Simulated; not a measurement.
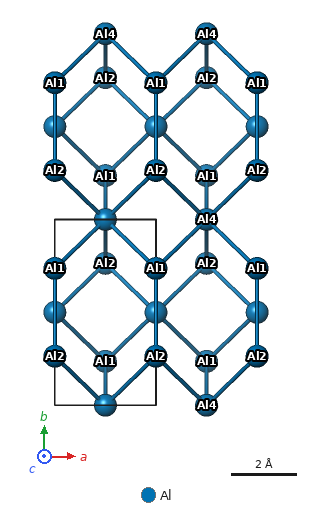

Solid Al (a generated structure, set up in Immm) (coarse preliminary run), before the relaxation. The picture is a ball-and-stick view of the conventional cell (2 times the calculation's cell), repeated 2 × 2 × 1 with one cell outlined, seen along the c axis. Lengths and directions refer to the drawn axes.

The calculation used DFT PBE, scalar-relativistic, plane waves, PAW.

Input
```yaml
crystal:
  lattice:
    - [-1.5650489326, 2.8747321704, 4.0351620575]
    - [1.5650489326, -2.8747321704, 4.0351620575]
    - [1.5650489326, 2.8747321704, -4.0351620575]
  atoms:
    - { symbol: Al, position: [0.7361857478, 0.0, 0.7361857478] }
    - { symbol: Al, position: [0.2638142522, 0.0, 0.2638142522] }
    - { symbol: Al, position: [0.2033579231, 0.7033579231, 0.5] }
    - { symbol: Al, position: [0.7966420769, 0.2966420769, 0.5] }
basis:
  ecutwfc: 420
kpoints:
  mp_grid: { grid: [6, 6, 6] }
hamiltonian:
  xc: pbe
scf:
  occupations: { method: gaussian, width: 0.1 }
  lower_state_search: "off"
output:
  forces: true
  stress: true
  eigenvalues: true
relax:
  adjacent_minimum: "off"
  f_tol: 0.04
  max_steps: 70
  cell: { stress_tol: 0.4 }
```

Run as
```bash
dft run input.yaml --threads 1 --pin off --max-ram 2560MiB --backend cpu --events-out ev --progress --plain --runs-dir out
```

Q: Predict the outcome.

A: After 7 accepted moves (9 points after the start) the energy has fallen by 0.356 eV per cell of the calculation. The largest force component goes from 0.46 to 0.013 eV/Å. Pressure: 0.44 GPa at the start and −0.05 GPa at the end. The line search rejected the trial step at point 7 of the run, counted from 0. At 1 point the geometry stayed and the basis and grid were re-selected for the new cell (energy shift of 1.4 meV per cell of the calculation at most each time). The largest moves relative to the cell, 0.13 Å, are those of Al3 and Al4. Al4 goes along −c. Cell: a 3.130 → 2.820 Å (−9.9 %), b 5.749 → 5.778 Å (+0.5 %), c 8.070 → 8.623 Å (+6.8 %). Volume −3.3 %. Among the contacts that change: Al1–Al1 3.130 → 2.820 Å, Al1–Al3 2.728 → 2.803 Å, Al1–Al3 (another image) 2.752 → 2.786 Å, Al1–Al2 2.716 → 2.723 Å. Among the angles between lasting bonds that change: Al1–Al4–Al2 106.0° → 95.7°, Al1–Al4–Al1 70.0° → 60.4°, Al1–Al4–Al1 142.9° → 148.4°. The space group stays Immm (No. 71). Cost: 35 s on 1 thread of AMD EPYC 7R43 64-Core Processor (Zen 3), on a shared host, peak memory 0.41 GiB.

History of the run:

```csv
step,"E − E(0), meV/atom","largest force component, eV/Å","pressure, GPa","volume, Å³/atom",note
0,0.00,0.4619,0.44,18.155,
1,-60.18,0.1111,0.08,17.861,
2,-83.12,0.2812,0.64,17.506,
3,-87.12,0.1173,0.19,17.565,
4,-87.85,0.0125,-0.23,17.677,
5,-88.05,0.0090,-0.06,17.621,
6,-88.45,0.0130,-0.08,17.600,
7,-88.22,0.0680,0.19,17.479,rejected
8,-88.70,0.0143,-0.08,17.559,
9,-89.05,0.0131,-0.05,17.559,"same geometry, new basis"
```

Final geometry:

```
CELL_PARAMETERS angstrom
-1.40985 2.88876 4.31134
1.40985 -2.88876 4.31134
1.40985 2.88876 -4.31134
ATOMIC_POSITIONS crystal
Al 0.73563 0.00000 0.73563
Al 0.26437 0.00000 0.26437
Al 0.21804 0.71804 0.50000
Al 0.78196 0.28196 0.50000
```

The end point in the same view:

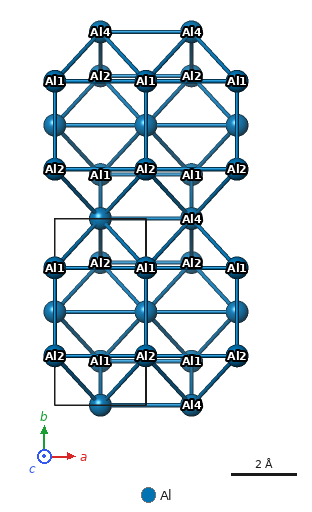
